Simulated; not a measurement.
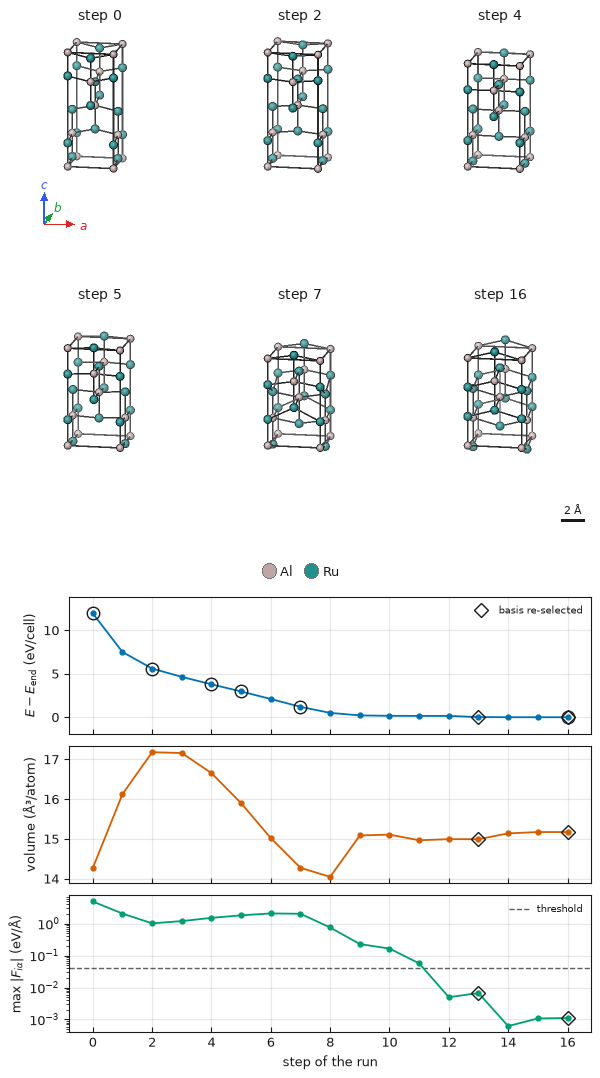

Frames of a relaxation of crystalline AlRu2 (built on the anatase_141 type) (coarse preliminary run), marked on the history of the run. A ball-and-stick model of the conventional cell (2 times the calculation's cell), seen slightly off an axis. Lengths and directions refer to the drawn axes.

Case: anatase type (I4_1/amd, No. 141).

These are results of DFT PBE, scalar-relativistic, plane waves, PAW, not measurements. (plane-wave cutoff 420 eV; k-point mesh 6 × 6 × 6; occupations gaussian; smearing width 0.1 eV; no spin polarisation; cell and atoms relaxed; force threshold 0.04 eV/Å; at most 70 steps)

> What happens along the run?

The energy falls by 11.957 eV per cell of the calculation in 14 accepted moves (16 points after the start). The largest force component goes from 4.9 to 0.0011 eV/Å. The pressure goes from 70.96 to 0.00 GPa. The SCF was repeated twice at an unchanged geometry on a basis and grid sized afresh for the cell, which shifted the energy by 0.134 eV per cell of the calculation at most. The largest moves relative to the cell, 0.99 Å, are those of Ru atoms. Al stays in place. The volume changes by +6.3 %, with a = b 4.084 → 4.809 Å (+17.7 %), c 10.266 → 7.875 Å (−23.3 %). Near-neighbour distances that change, for instance: Ru–Ru 6.024 → 2.637 Å, Ru–Ru 4.015 → 2.495 Å, Ru–Ru 2.641 → 4.058 Å, Al–Ru 2.121 → 2.619 Å. New near contacts form: Ru–Ru (4.02 → 2.50 Å), Ru–Ru (6.02 → 2.64 Å). Bond angles that change, for instance: Ru–Al–Ru 102.3° → 74.9°, Ru–Al–Ru 77.7° → 105.1°, Al–Ru–Al 102.3° → 74.9°. The space group stays I4_1/amd (No. 141). Cost: 55 s on 1 thread of Intel(R) Xeon(R) 6975P-C (Granite Rapids), with other jobs on the host, peak memory 0.46 GiB. Energy changes below include the shifts from bases selected anew. From step 0 to 2: Ru atoms move most (0.21 Å), volume +20.4 %, energy −6.350 eV per cell of the calculation. From step 2 to 4: Ru atoms move most (0.23 Å), volume −3.1 %, energy −1.815 eV per cell of the calculation. From step 4 to 5: Ru atoms move most (0.11 Å), volume −4.5 %, energy −0.828 eV per cell of the calculation. From step 5 to 7: Ru atoms move most (0.28 Å), volume −10.2 %, energy −1.766 eV per cell of the calculation. From step 7 to 16: Ru atoms move most (0.25 Å), volume +6.3 %, energy −1.198 eV per cell of the calculation.
